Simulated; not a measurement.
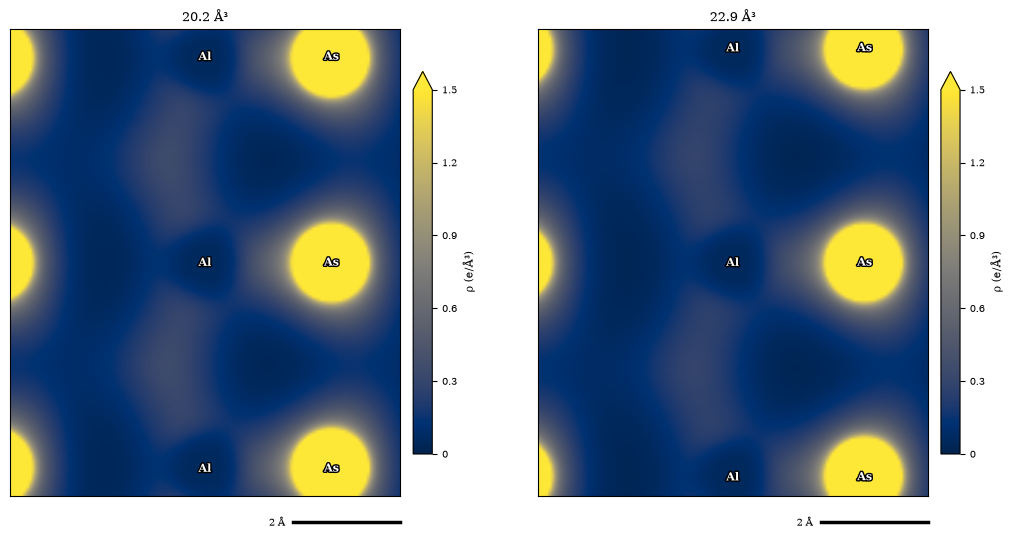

AlAs. The valence pseudo-density of cells scaled evenly to different volumes (given per atom above each panel), on the (11̄0) plane of each (indices in the axes of the cell below), at one length scale and on one colour scale.

Started from the wurtzite prototype, which need not be the ambient phase.

Method: DFT, r2SCAN, plane waves, PAW.

Core electrons are frozen (PAW), and the valence fields are smoothed inside the atomic spheres.

The largest cell:

```cif
data_structure
_symmetry_space_group_name_H-M 'P 1'
_symmetry_Int_Tables_number 1
_cell_length_a 4.0070
_cell_length_b 4.0070
_cell_length_c 6.5841
_cell_angle_alpha 90.000
_cell_angle_beta 90.000
_cell_angle_gamma 120.000
_cell_volume 91.55
loop_
_atom_site_label
_atom_site_type_symbol
_atom_site_fract_x
_atom_site_fract_y
_atom_site_fract_z
_atom_site_occupancy
Al1 Al 0.33333 0.66667 0.00026 1
Al2 Al 0.66667 0.33333 0.50026 1
As1 As 0.33333 0.66667 0.37474 1
As2 As 0.66667 0.33333 0.87474 1
```

| volume (Å³/atom) | Al–As contact in the plane (Å) | ρ at its midpoint (e/Å³) | pressure (GPa) | gap on the mesh (eV) | 
| --- | --- | --- | --- | --- |
| 20.25 | 2.365 | 0.548 | 12.0 | 2.06 | 
| 21.54 | 2.415 | ? | ? | ? | 
| 22.89 | 2.466 | 0.480 | 0.0 | 2.13 | 

### Estimate the missing row, and compare with the calculation.

Over the known rows ln ρ falls by 1.31 per Å of Al–As distance (the line through the two), which gives 0.513 e/Å³ at 2.415 Å; the calculation gives 0.513 e/Å³. For the pressure, a straight line in volume between the neighbouring rows gives 6.1 GPa; the calculation gives 5.2, lower because pressure rises ever faster on compression. For the gap on the mesh, a straight line in volume between the neighbouring rows gives 2.09 eV; the calculation gives 2.10.

Timing: 3 timed runs behind this (r2SCAN single point; inputs of 4 atoms) needed 8.8 to 11 s of wall time each, on 2 threads of AMD EPYC 7R13 (Zen 3). Launch command: `dft run input.yaml --threads 2 --pin off --max-ram 29491MiB --backend cpu --events-out ev --progress --plain --runs-dir out`. The hosts were shared, and the program was a development build.
